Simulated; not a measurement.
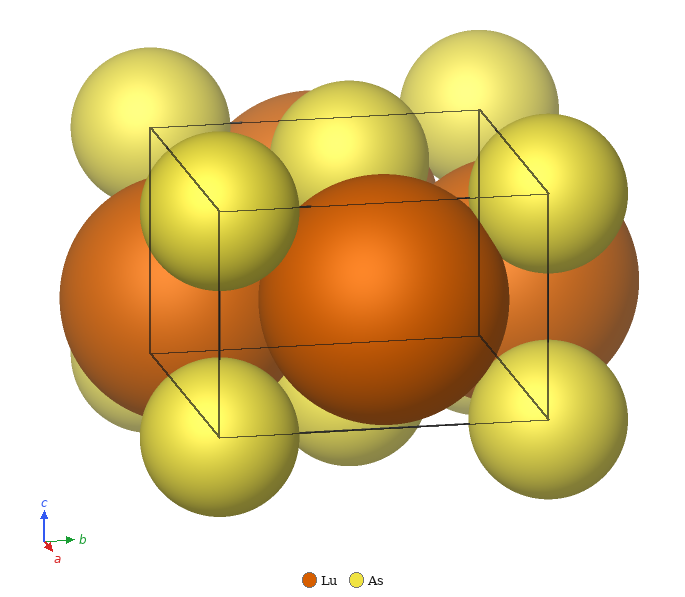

The image is a space-filling drawing of a crystal, viewed slightly off an axis. Atoms at the boundary of the conventional unit cell (the box) are drawn once for each face, edge or corner they touch.

LuAs, space group P4/nmm (No. 129), a = 5.004 Å, b = 5.004 Å, c = 3.483 Å, α = 90.00°, β = 90.00°, γ = 90.00°. The initial geometry was a structure type filled with these elements by a generator (whether the compound takes this form wasn't checked). Earlier steps of the study, as a rule a relaxation of our own, may have changed the cell and positions, so they can lie some per cent off the listed ones. The program was used for an electronic-structure calculation on it.

This one geometry was computed with an electronic-structure code (DFT, plane waves, PAW) at three levels of theory: r2SCAN, LDA and PBEsol.

**Which level gives the highest pressure at this volume, and what does that say about its equilibrium volume?**

Highest: r2SCAN (-1.3 GPa), which points to the largest equilibrium volume. Lowest, with the smallest volume: LDA (-6.5 GPa). Levels within 0.5 GPa of each other can't be told apart.

**How does the band gap change with the level of theory?**

All levels give a metal.

**Collect the results in a table.**

| level | cutoff (eV) | k-mesh of the run's cell | gap (eV) | pressure (GPa) |
| --- | --- | --- | --- | --- |
| r2SCAN | 500 | 8×8×10 | metal | -1.3 |
| LDA | 420 | 8×8×10 | metal | -6.5 |
| PBEsol | 420 | 8×8×10 | metal | -3.8 |

Gaps are taken on the k-mesh, the band path or extra points of each run.

Wall time of the runs with 4 atoms in the input: LDA single point, 15 s; PBEsol single point, 17 s; r2SCAN single point, 42 s. They ran on 2 threads of Arm Neoverse V2. Launch command: `dft run input.yaml --threads 2 --pin off --max-ram 2662MiB --backend cpu --events-out ev --progress --plain --runs-dir out`. Each time covers all that its run computed. The hosts were shared, and the program was a development build.
